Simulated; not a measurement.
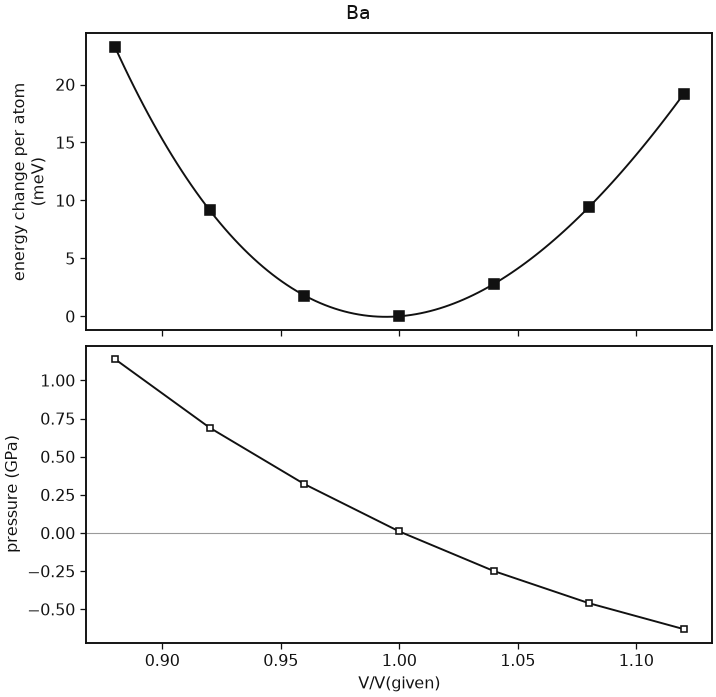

The figure shows the energy change per atom and pressure against V/V(given) for Ba, space group Pm-3m (No. 221).

Cell as given: a = 3.954 Å, b = 3.954 Å, c = 3.954 Å, α = 90.00°, β = 90.00°, γ = 90.00°; 1 atom.

Method: plane-wave DFT, scalar-relativistic PAW made under PBE with cores redone for the functional, no dispersion; the given relaxed cell is scaled uniformly, energy at zero smearing counts from the unscaled cell, pressure at the given Fermi-Dirac smearing is positive in compression. Level: PBE, no spin polarisation.

- wave cutoff: 420 eV
- smearing width: 0.1 eV
- k mesh: 9×9×9

V(given) is 61.82 Å³/atom; the printed pressures vanish at a volume slightly off the minimum of the energy fit, as a finite basis (Pulay stress) and smearing make them.

Give the fitted equation-of-state parameters.

Answer. A third-order Birch–Murnaghan fit gives V0 = 61.48 Å³/atom, B0 = 7.58 GPa and B′ = 3.7.

Read off the course of the pressure.

Answer. It falls from 1.14 GPa at V/V(given) 0.88 to −0.63 GPa at 1.12, and changes sign near 1.00.

Run times: 7 timed runs behind this (PBE equation of state) needed 1.6 to 3.7 s of wall time each (median 2.2 s), on one thread of Intel Xeon Platinum 8259CL (Skylake/Cascade Lake). The hosts were shared with other jobs. The program was a development build.
